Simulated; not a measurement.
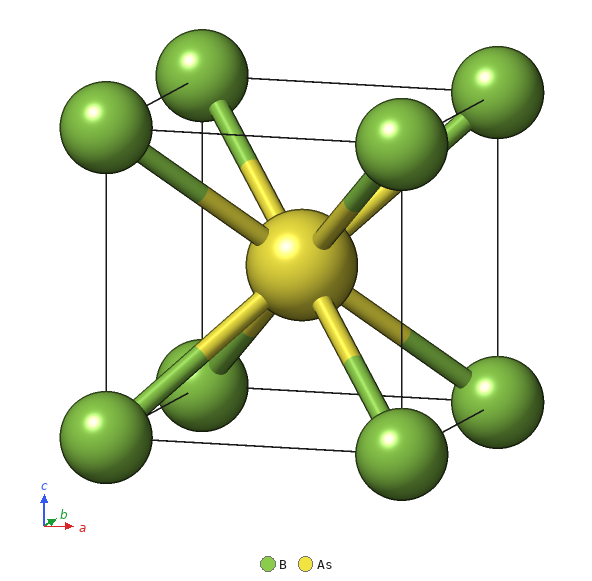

The structure above is drawn in ball-and-stick style and viewed slightly off an axis. Atoms at the boundary of the unit cell (the box) are drawn once for each face, edge or corner they touch. Cell: a = 2.92 Å, b = 2.92 Å, c = 2.96 Å, α = 90.00°, β = 90.00°, γ = 90.00°.

The initial geometry was a structure type filled with these elements by a generator (whether the compound takes this form wasn't checked). Earlier steps of the study may have refined or changed the cell and positions. The program was used for an electronic-structure calculation on it.

Describe the arrangement of the atoms.

The material is BAs. Strictly the space group is P4/mmm (No. 123, within 0.01 Å). It is a distorted form of a primitive cubic structure, space group Pm-3m (No. 221) within 0.25 Å: caesium chloride (CsCl, B2) type. The cell comprises 1 formula unit: 1 B, 1 As.

The calculation: unnamed code, DFT PBE, scalar-relativistic, plane waves, PAW, with E_cut = 420 eV, k-points on an 18×18×20 grid, Gaussian smearing of 0.1 eV, no spin polarisation.

Is the electronic structure metallic or gapped?

No gap: in this calculation bands cross the Fermi level.

What net charge does each kind of atom have (Bader)?

B -0.18 e; As +0.18 e.

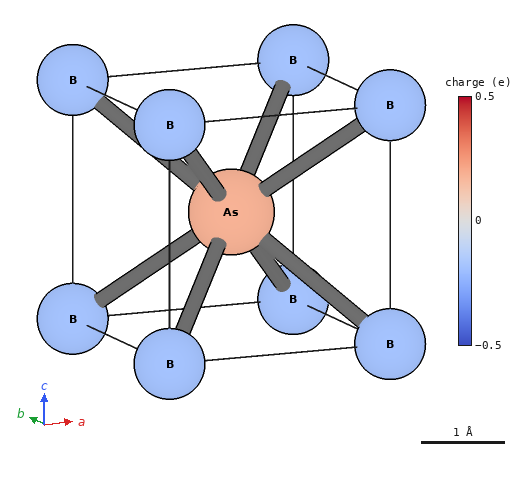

The atoms coloured by those charges. The run's cell of 2 atoms is drawn.

Has the structure come to rest?

Yes. All forces vanish to within 0.01 eV/Å. The pressure is 0.0 GPa, close to zero.

Cost: the PBE single point behind this (2 atoms in its input) needed 21 s on one thread of Intel Xeon 6975P-C (Granite Rapids), with a peak memory of 0.54 GiB. Launch command: `dft run input.yaml --threads 1 --pin off --max-ram 2048MiB --backend cpu --events-out ev --progress --plain --runs-dir out`. The host was shared with other jobs. The program was a development build.
